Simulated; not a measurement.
## Band-structure calculation of SiC$_{3}$

The run: band-structure calculation of SiC$_{3}$ (R3m, 4 atoms in the cell). Method and program: DFT, PBE, plane waves, PAW, no spin polarisation.

The structure was built on a prototype by a generator. The geometry comes from this level: r2SCAN (a point of a series of strains). It belongs to a series of runs on one base structure; here: biaxial_xy strain +3.0%. Figures and captions count atoms from 1; the log counts them from 0 in places.

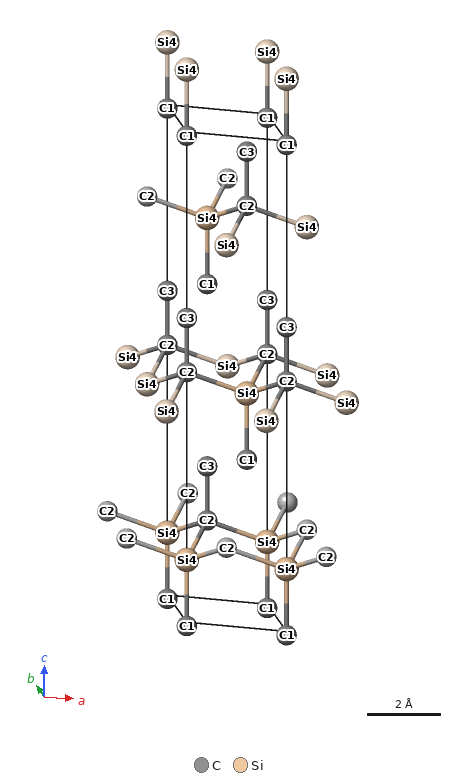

*The structure (ball-and-stick view of the cell 3 times as large as that of the calculation, set on its symmetry axes, seen slightly off an axis; neighbours outside the cell are drawn fainter; atoms are numbered from 1 in the order of the input).*

**Input file**
```yaml
crystal:
  lattice:
    - [1.4584631515, 0.8420440931, 4.6700734304]
    - [-1.4584631515, 0.8420440931, 4.6700734304]
    - [0.0, -1.6840881863, 4.6700734304]
  atoms:
    - { symbol: C, position: [1.00776904, 0.00776904, 0.00776904] }
    - { symbol: C, position: [0.4898598165, 0.4898598165, 0.4898598165] }
    - { symbol: C, position: [0.379562453, 0.379562453, 0.379562453] }
    - { symbol: Si, position: [0.8728086904, 0.8728086904, 0.8728086904] }
kpoints:
  mp_grid: { grid: [10, 10, 10] }
  band_path:
    path:
      - [0.0, 0.0, 0.0]
      - [-0.5, -0.5, -0.5]
      - [-0.5, -0.187080252, -0.812919748]
      - [-0.187080252, 0.187080252, -0.5]
      - [0.0, 0.0, -0.5]
      - [0.0, 0.343540126, -0.343540126]
      - [-0.343540126, 0.0, -0.656459874]
      - [-0.5, 0.0, -0.5]
      - [0.1, -0.5, -0.5]
    npoints: 1
hamiltonian:
  xc: pbe
scf:
  occupations: { method: fermi_dirac, width: 0.02 }
  n_extra_bands: 5
output:
  forces: true
  stress: true
  eigenvalues: true
  write_density: true
  write_potential: true
  elf: true
  volumetric_format: npy
```

Run on 4 threads of an Arm (aarch64) CPU, shared host.

Launched with:
```bash
dft run input.yaml --threads 4 --pin off --max-ram 3686MiB --backend cpu --events-out ev --progress --plain --runs-dir out
```

**Output**
```
basis.fft_grid_basis auto: the FFT boxes are laid along the combinations [[1, -1, 0], [0, 1, 0], [0, -1, 1]] of the cell's own vectors, 2.917, 4.964 and 2.917 Å long. The dense box has 20×36×20 points. Along the cell's own vectors, as sized, it would have 36×36×36, 3.24 times as many. Of the 6 symmetry operations that the crystal satisfies within crystal.symmetry.tolerance (time reversal apart; of a slab, those that keep its plane) the dense box along the cell's own vectors carries 6, and the one as laid loses 4 of those. basis.fft_grid_basis: typed keeps the cell's own vectors: state it where this run's energies or levels are differenced outside the engine with another run's, or held beside a run that keeps those vectors. Those combinations have planes normal to reciprocal vector 3, as the cell's own vectors have. Each planar average written beside output.write_density, output.write_potential has a row for each plane of the box: 20. The volumetric files lie along those combinations, not along the cell's own vectors: a cube or XSF file states them, and fields.json those of NumPy files.
scf.n_extra_bands = 5 over 8 filled bands (N_el = 16.0): the run solves 13 bands
Engine: dft, aarch64-unknown-linux-gnu
Pseudopotentials: kind: paw
Pseudopotential: C, paw, valence charge 4, recommended cutoff 420 eV (normal), C.paw
Pseudopotential: Si, paw, valence charge 4, recommended cutoff 420 eV (normal), Si.paw
Functional definition: PBE
  parameter kappa = 0.804
  parameter beta = 0.06672455060314922
  exchange = pbe_x(kappa = kappa, mu = beta*pi^2/3)
  correlation = pbe_c(beta = beta)
Crystal: 4 atoms, lattice volume = 34.412 Å³
Basis set: ecut = 420 eV, 669 PW (Γ), FFT grids on a1−a2, a2, −a2+a3, exchange–correlation on 40×72×40 points (8 copies of the dense FFT grid, shifted against one another)
Bands: 13, of which v1, the nominal top of the filled ones, is band 8 counted from 1 (7 counted from 0)
Symmetry: 6 space group operations
Space group: R3m (ITA 160), of the structure as read, at distance tolerance 3.3e-5 Å
k-points: 116 of 1000 (time reversal used)
Non-local potential: C, projectors of the file, l = 0: 2, l = 1: 2, l = 2: 1
Non-local potential: Si, projectors of the file, l = 0: 2, l = 1: 2, l = 2: 2
PAW form: soft (Blöchl's): semilocal exchange-correlation on the pseudo side does not see the compensation charge
PAW one-centre angular grid: C, 110 points (default); XC on 64 Gauss nodes
PAW one-centre angular grid: Si, 110 points (default); XC on 64 Gauss nodes
Initial density: superposition of atomic densities (neutral atoms: chi_scale 0, normalization atom), corrected by the library's trained network
Initial wavefunctions: pseudopotential atomic-orbital guess
Functional: x = pbe(κ = 0.804, μ = 0.2195149727645171), c = pbe(β = 0.06672455060314922)
SCF iter   1: F=—  HF=-1386.472338 eV  |F-HF|=—  |Δ(HF+E_count)|=         —  Δρ=6.23e-3  dr2=2.52e-2  ethr=1.77e-3  ⟨swp⟩=6.3  Hψ=9851  notcnv=0
preconditioner: auto → none  [insulator: Δε(μ)=1.862 eV  Ē_g=13.260 eV  σ=0.020 eV  W_gap=1.00  n_scr=2 (ndim 8)  ℏωp=25.3 eV  f_vac=0.000  D(μ)=0.00/eV (n_scr^D=0)  ε∞_Penn≈4.6]
SCF iter   2: F=—  HF=-1386.466648 eV  |F-HF|=—  |Δ(HF+E_count)|=   5.69e-3  Δρ=2.46e-3  dr2=1.97e-3  ethr=1.57e-4  ⟨swp⟩=2.1  Hψ=2963  notcnv=0  defer=116
SCF iter   3: F=—  HF=-1386.466333 eV  |F-HF|=—  |Δ(HF+E_count)|=   3.15e-4  Δρ=8.18e-4  dr2=1.99e-4  ethr=1.23e-5  ⟨swp⟩=2.5  Hψ=2514  notcnv=0  defer=116
SCF iter   4: F=—  HF=-1386.466329 eV  |F-HF|=—  |Δ(HF+E_count)|=   3.73e-6  Δρ=2.39e-4  dr2=7.65e-6  ethr=1.24e-6  ⟨swp⟩=2.2  Hψ=2036  notcnv=0  defer=116
SCF iter   5: F=—  HF=-1386.466353 eV  |F-HF|=—  |Δ(HF+E_count)|=   2.36e-5  Δρ=3.62e-5  dr2=1.52e-7  ethr=4.78e-8  ⟨swp⟩=2.7  Hψ=2412  notcnv=0  defer=116
SCF iter   6: F=-1386.466353 eV  HF=-1386.466353 eV  |F-HF|=1.85e-9  |Δ(HF+E_count)|=   2.26e-7  Δρ=3.20e-6  dr2=1.83e-9  ethr=6.25e-10  ⟨swp⟩=12.3  Hψ=10702  notcnv=0
SCF 1 converged in 6 iterations: F = -1386.466353 eV  dr2 = 1.83e-9
  greatest PAW one-centre occupation: 0.652 electrons in one spin orbital (limit 2), on the C atom at site 1 (counted from 0), in its partial waves of l = 0
```

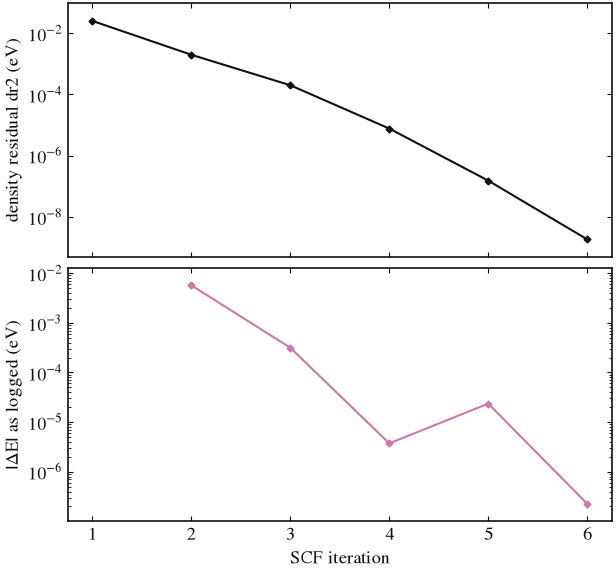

*Convergence of the self-consistent field: density residual dr2 and size of the energy change against the SCF iteration.*

The residual falls at every step.

```
NSCF: frozen V_eff on 9 k-points
SCF converged after 6 iterations
Free energy (F): -1386.466353 eV
Harris-Foulkes:  -1386.466353 eV  (|F-HF|=1.85e-9)
Internal energy: -1386.466353 eV  (E = F + TS)
E sigma→0 (E₀):  -1386.466353 eV
Fermi energy:    11.153155 eV
--- Per-component energies (eV) ---
  E_band       = 47.120796
  E_kinetic    = 308.135910
  E_local      = -263.537407  (includes V_loc(G=0)·N_el)
  E_nonlocal   = 105.004303
  E_hartree    = 72.379018
  E_xc         = -199.744414
  E_vxc        = -226.036842  (∫ρ·V_xc dr)
  E_paw        = -809.563453  (= ΣΔE_a)
  E_vpaw       = -21.203070  (= ΣTr[D̂ρ^β])
  E_aug_tail   = 0.000026  (compensation charges beyond the density's cutoff)
  E_ewald      = -599.140336
  E_smearing   = -0.000000  (= −TS)
  E_closure    = 0.000000  (closes the sum)
  Σ components = -1386.466353   (vs F -1386.466353, Δ=0.00e0)
--- Forces (eV/Å), atoms counted from 1 ---
  atom   1  C      0.00000000    -0.00000000     0.22684015
  atom   2  C      0.00000000     0.00000000    -0.28516216
  atom   3  C      0.00000000     0.00000000    -0.11317068
  atom   4  Si     0.00000000    -0.00000000     0.17144820
  max |Σ_I F_I| component: 4.45e-5 eV/Å
--- Stress (GPa, compression-positive) ---
      -15.238707       0.000000       0.000000
        0.000000     -15.238707      -0.000000
        0.000000      -0.000000      -0.453311
  P = ⅓ Tr σ = -10.3102 GPa (-103.102 kbar)
--- Band table (eV; the first three rows and the last of 116) ---
  k-point 0: bands = ["-7.4787", "-2.7518", "-0.4366", "7.5354", "7.5354", "9.4805", "10.2596", "10.2596", "13.2707", "14.7524", "14.7524", "15.6504", "17.9209"]
  k-point 1: bands = ["-7.2914", "-2.6298", "-0.2386", "6.6029", "7.2978", "9.1003", "9.5245", "9.9060", "13.8616", "14.9084", "15.2547", "15.8164", "17.7346"]
  k-point 2: bands = ["-6.7375", "-2.2719", "0.2967", "4.7607", "6.7587", "7.4056", "8.6996", "9.1782", "13.9396", "15.3104", "16.3789", "16.4936", "17.5926"]
  k-point 115: bands = ["-6.7210", "-5.1683", "3.7071", "5.8038", "7.6501", "7.6501", "9.8334", "9.8334", "13.4083", "15.3973", "15.3973", "15.5861", "18.9698"]
```

**File rho_z.tsv**
```
# z_ang	rho[e/angstrom^3]
# format = dft-planar-average/11
# lattice	1.458463152	0.842044093	4.670073430
# lattice	-1.458463152	0.842044093	4.670073430
# lattice	0.000000000	-1.684088186	4.670073430
# sites	4
# site	6	1.458463152	0.842044093	4.778919392
# site	6	0.000000000	-0.000000000	6.863043941
# site	6	0.000000000	-0.000000000	5.317753581
# site	14	0.000000000	-0.000000000	12.228242025
0.000000	4.202296e-1
0.248222	4.401667e-1
0.496445	4.585014e-1
0.744667	4.747747e-1
0.992889	4.908537e-1
1.241112	5.083696e-1
1.489334	5.262275e-1
1.737557	5.405724e-1
1.985779	5.473318e-1
2.234001	5.450654e-1
2.482224	5.345129e-1
2.730446	5.156723e-1
2.978668	4.878316e-1
3.226891	4.533196e-1
3.475113	4.189822e-1
3.723336	3.926229e-1
3.971558	3.788327e-1
4.219780	3.777030e-1
4.468003	3.862875e-1
4.716225	4.013241e-1
```

**File v_z.tsv**
```
# z_ang	v_es[eV]	v_tot[eV]
# format = dft-planar-average/11
# xc	pbe
# density_cutoff_ev	1680
# datasets	C=:simpson_from_first_knot:soft	Si=:simpson_from_first_knot:soft
# lattice	1.458463152	0.842044093	4.670073430
# lattice	-1.458463152	0.842044093	4.670073430
# lattice	0.000000000	-1.684088186	4.670073430
# sites	4
# site	6	1.458463152	0.842044093	4.778919392
# site	6	0.000000000	-0.000000000	6.863043941
# site	6	0.000000000	-0.000000000	5.317753581
# site	14	0.000000000	-0.000000000	12.228242025
0.000000	-9.364463e-1	-1.266833e1
0.248222	2.873894e-1	-1.140237e1
0.496445	2.028626e0	-9.660469e0
0.744667	3.633482e0	-8.152014e0
0.992889	4.500744e0	-7.399751e0
1.241112	4.346198e0	-7.626355e0
1.489334	3.290047e0	-8.720462e0
1.737557	1.941800e0	-1.006425e1
1.985779	9.490783e-1	-1.101516e1
2.234001	6.564037e-1	-1.122790e1
2.482224	1.140634e0	-1.063542e1
2.730446	2.151762e0	-9.498468e0
2.978668	3.135100e0	-8.374925e0
3.226891	3.639100e0	-7.798429e0
3.475113	3.565571e0	-7.910015e0
3.723336	2.900653e0	-8.653691e0
3.971558	1.651489e0	-9.971566e0
4.219780	2.384083e-1	-1.144037e1
4.468003	-8.601317e-1	-1.258268e1
4.716225	-1.321097e0	-1.306555e1
```

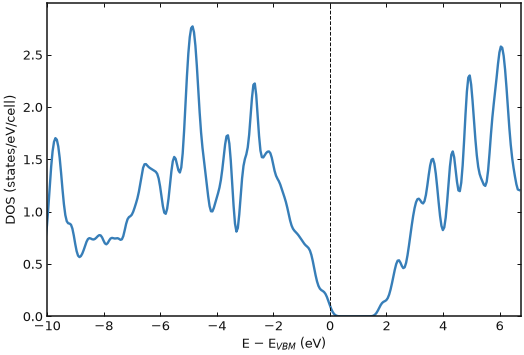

*Density of states (the curve is built from the levels of the k mesh with Gaussians 0.3 eV wide, which also blur the band edges), with energies from the valence-band top.*

There is a gap of 1.81 eV on the k-point mesh. Small ripples come from the finite k-point mesh.

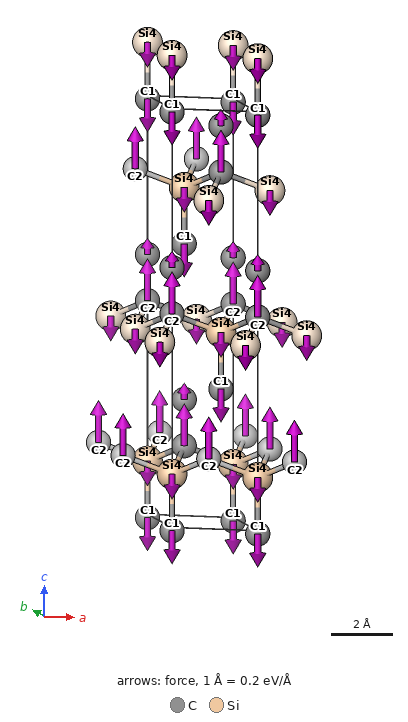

*Forces on the atoms as pink arrows (ball-and-stick view of the cell 3 times as large as that of the calculation, set on its symmetry axes, seen slightly off an axis; neighbours outside the cell are drawn fainter; atoms are numbered from 1 in the order of the input).*

The largest act on C2 (0.29 eV/Å); C1 (0.23 eV/Å); Si4 (0.17 eV/Å); C3 (0.11 eV/Å). The geometry is not a stationary point of this energy.

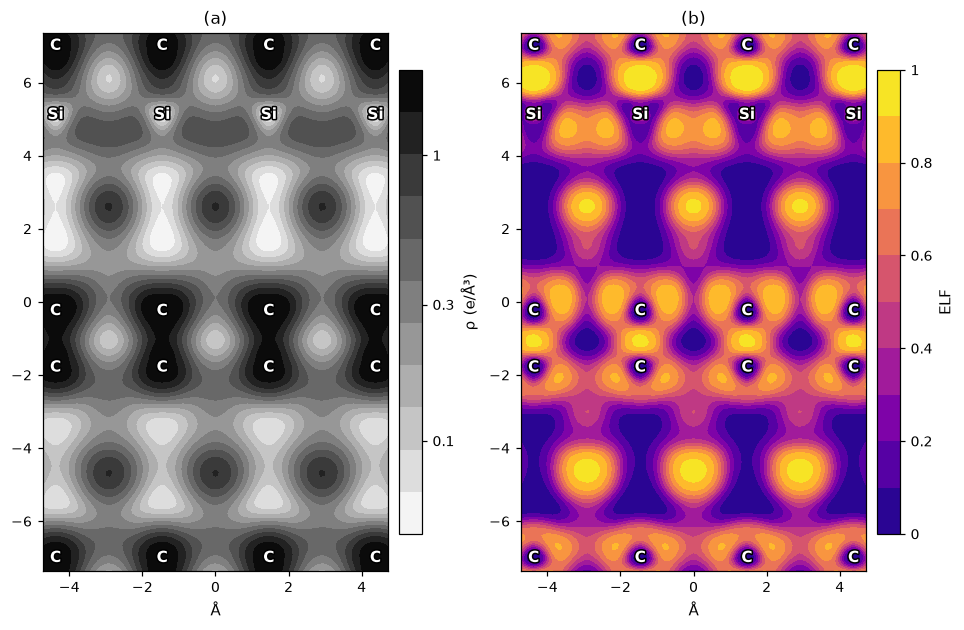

*(a) valence electron density; (b) ELF on the (010) plane of the conventional cell.*

Atoms in the plane: C and Si. C–C (1.55 Å): ρ at the midpoint is about 1.5 e/Å³; the ELF peaks at about 0.95 between the atoms, which marks a covalent bond. Away from the nuclei the density in this plane falls to 0.05 e/Å³ at its lowest. The plotted fields are those of the smooth pseudo-waves, so they aren't physical inside the PAW spheres.

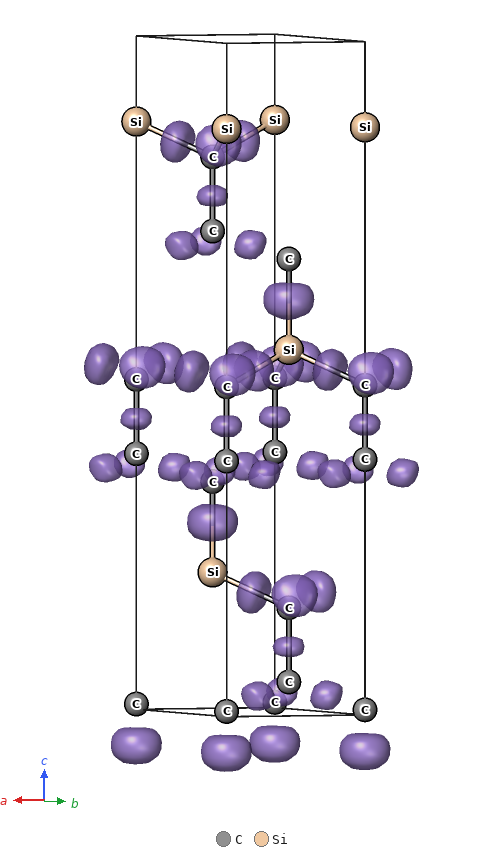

*Isosurface of the electron localisation function at 0.85 (purple), seen at an oblique angle. Only the valence region is drawn (cores and ρ < 0.01 e/Å³ removed). Sticks mark near contacts. The outline is the cell set on symmetry axes.*

Profiles from the grid: C–C (1.55 Å): the ELF peaks at about 0.95 between the atoms, as expected for localised, shared-pair bonding.

**Results in brief**

| quantity | value |
| --- | --- |
| outcome | converged |
| space group (tolerance 0.01 Å) | R3m (160) |
| electrons treated | 16 |
| free energy | −1386.4664 eV |
| Fermi energy | 11.153 eV |
| gap on the k-point mesh | 1.81 eV |
| pressure | −10.31 GPa |
| largest force (length of the vector) | 0.285 eV/Å |
| wall time | 2.5 s (CPU time 9.1 s) |
| peak memory | 0.36 GiB |
